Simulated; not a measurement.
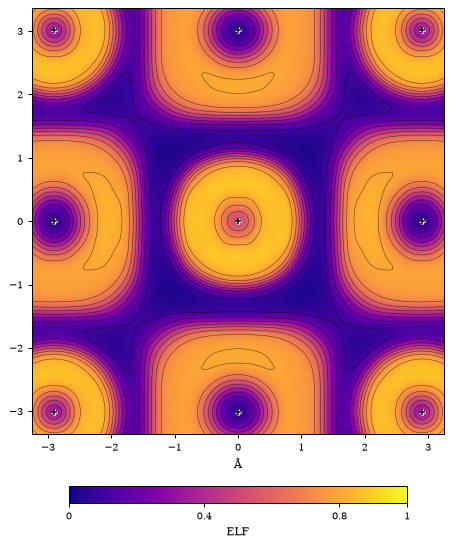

The ELF on a plane through atoms (crosses mark nuclei in the plane).

Level of theory: DFT, PBEsol, plane waves, PAW.

Candidates:
A. AlN, a = 4.05 Å, b = 4.05 Å, c = 4.05 Å, α = 90.00°, β = 90.00°, γ = 90.00°. Space group Fm-3m; started from the rocksalt prototype, which need not be the ambient phase.
B. KYSe$_{2}$, a = 4.26 Å, b = 4.26 Å, c = 5.81 Å, α = 90.00°, β = 90.00°, γ = 90.00°. Space group P4/mmm; started from the I-III-VI2 or I-V-VI2 ordering on rocksalt lattice prototype, which need not be the ambient phase.

Q: Which candidate gave the map?

A: Candidate B: KYSe$_{2}$ on the (11̄0) plane of the conventional cell, which holds K, Se and Y. K–Se (2.91 Å): the ELF is about 0.20 at the midpoint and 0.10 at its lowest between the atoms (an ionic contact with no shared pair). Y–Se (2.91 Å): the ELF is about 0.35 at the midpoint (a closed-shell, largely ionic contact).

Time and hardware: of two timed runs behind this (PBEsol relaxation; inputs of 2 to 4 atoms), the shorter took 4.2 s of wall time and the longer 26 s, on 2 threads of Arm Neoverse N1. The hosts were shared, so the times are rough. The program was a development build.
